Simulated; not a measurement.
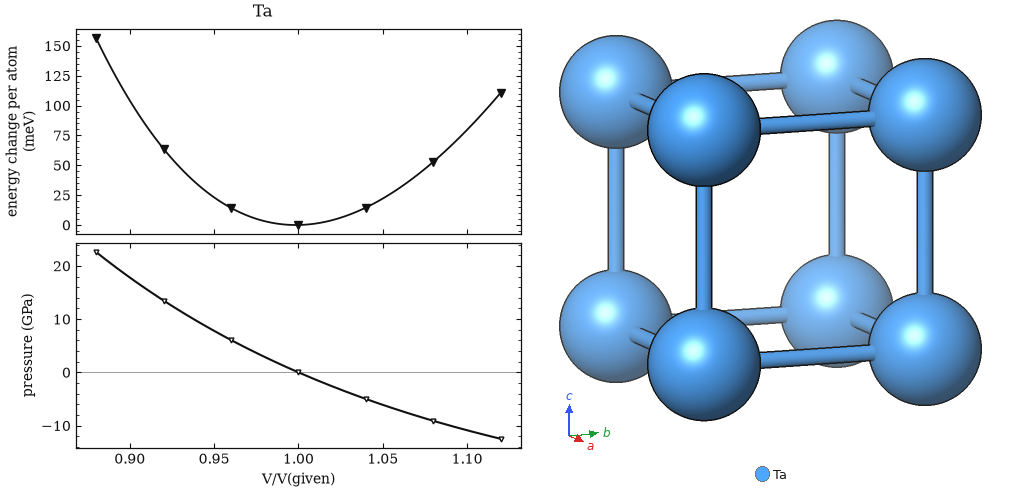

Energy change per atom and pressure against V/V(given) for Ta, space group Pm-3m (No. 221). The conventional cell is drawn beside the plot.

V(given) is 20.91 Å³/atom.

A third-order Birch–Murnaghan fit gives V0 = 20.88 Å³/atom, B0 = 139 GPa and B′ = 3.9. The energy change per atom is 156 meV at V/V(given) 0.88 and 111 meV at 1.12; the lowest computed point is at V/V(given) 1.00 (0 meV), in a single well. The pressure falls from 22.61 GPa at V/V(given) 0.88 to −12.49 GPa at 1.12, and changes sign near 1.00.

Calculation: plane-wave DFT, scalar-relativistic PAW made under PBE with cores redone for the functional, no dispersion; the given relaxed cell is scaled uniformly, energy at zero smearing counts from the unscaled cell, pressure at the given Fermi-Dirac smearing is positive in compression. Level: revPBE, no spin polarisation.

| setting | value |
| --- | --- |
| wave cutoff | 420 eV |
| smearing width | 0.1 eV |
| k mesh | 13×13×13 |

Cell as given: a = 2.755 Å, b = 2.755 Å, c = 2.755 Å, α = 90.00°, β = 90.00°, γ = 90.00°; 1 atom.

Time and hardware: 7 timed runs behind this (revPBE equation of state) took 0.66 to 0.92 s of wall time each (median 0.7 s), on 2 threads of Intel Xeon Platinum 8488C (Sapphire Rapids). The hosts were shared, and the program was a development build.
